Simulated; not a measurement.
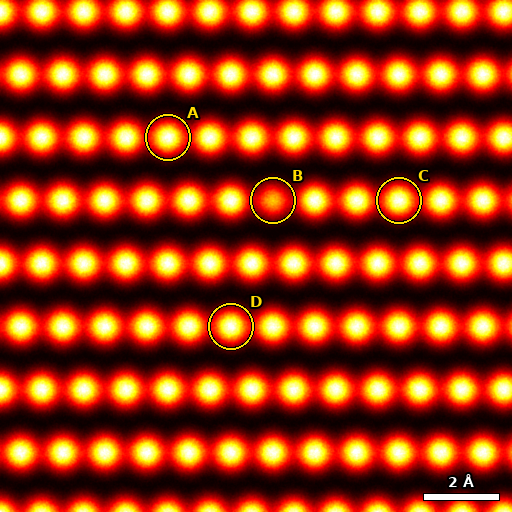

HAADF-like image of P (Pm-3m, No. 221) along [221]. The image is simulated as a sum over atoms of Z^1.8, blurred by a 0.75 Å probe (no channelling). Shot noise was added.

The sample is 3 repeats (21.9 Å) thick. One point defect was put into the perfect crystal, without relaxing the atoms around it. Brightness is counted from the darkest point of the image. Host structure: the end point of a relaxation with the program, DFT r2SCAN, scalar-relativistic, plane waves, PAW; the starting structure was generated, so it need not be a known form of this composition.

Which ringed column holds the defect, and does it scatter more or less than its equals?

B; it scatters less. The column holds 3 atoms (P) through the sample, and one P atom is missing, so its peak drops to about 65 % of that of its equals.

The r2SCAN cell relaxation behind this needed 12 s on one thread (processor not recorded). The program was a development build.
